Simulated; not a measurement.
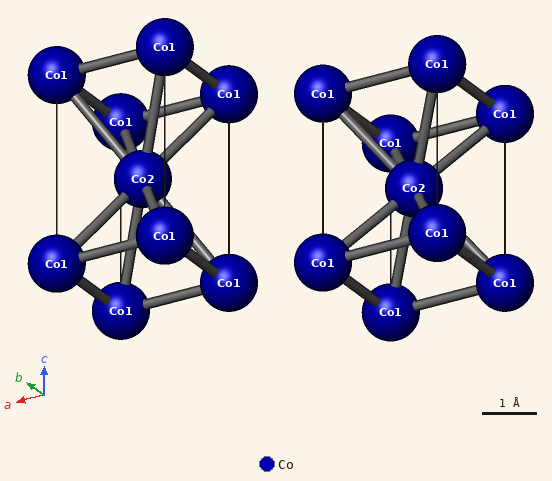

Two geometries of crystalline Co (a generated structure, set up in Fm-3m), drawn at one scale. One is the start of a relaxation, the other its converged end. Style: ball-and-stick. Shown: the cell of the calculation, from a free direction.

Theory: DFT, r2SCAN, plane waves (500 eV) with PAW, scalar-relativistic. Settings: plane-wave cutoff 500 eV; k-point mesh 12 × 12 × 9; occupations fermi dirac; smearing width 0.05 eV; collinear spin; cell and atoms relaxed; force threshold 0.01 eV/Å; at most 60 steps.

Q: Which geometry has the lower energy?

A: The left one is the relaxed one. Phase: fcc. The atoms keep their places relative to the cell (all moves are under 0.005 Å). The drawn cell changes at constant volume: a = b 2.502 → 2.368 Å (−5.4 %), c 3.538 → 3.949 Å (+11.6 %). Near-neighbour distances that change, for instance: Co1–Co1 2.502 → 2.368 Å, Co1–Co2 2.502 → 2.589 Å. The space group (tolerance 0.01 Å) goes from Fm-3m (No. 225) to I4/mmm (No. 139). The energy falls by 46.9 meV per atom in 8 accepted moves (11 points after the start). All forces vanish by symmetry, so only the cell relaxes. Pressure: −0.91 GPa at the start and 0.01 GPa at the end. The line search rejected the trial step at point 3 of the run, counted from 0. At 2 points the geometry stayed and the basis and grid were re-selected for the new cell (energy shift of 0.5 meV per atom at most each time). The run may lie on a higher electronic state than the lowest, so the end point isn't shown to be the ground-state structure.

Cost: the r2SCAN relaxation behind this (2 atoms in its input) took 7 min (wall time) on one thread of Intel Xeon Platinum 8259CL (Skylake/Cascade Lake). Launch command: `dft run input.yaml --threads 1 --pin off --max-ram 3584MiB --backend cpu --events-out ev --progress --plain --runs-dir out`. The host was shared, so the time is rough. The program was a development build.
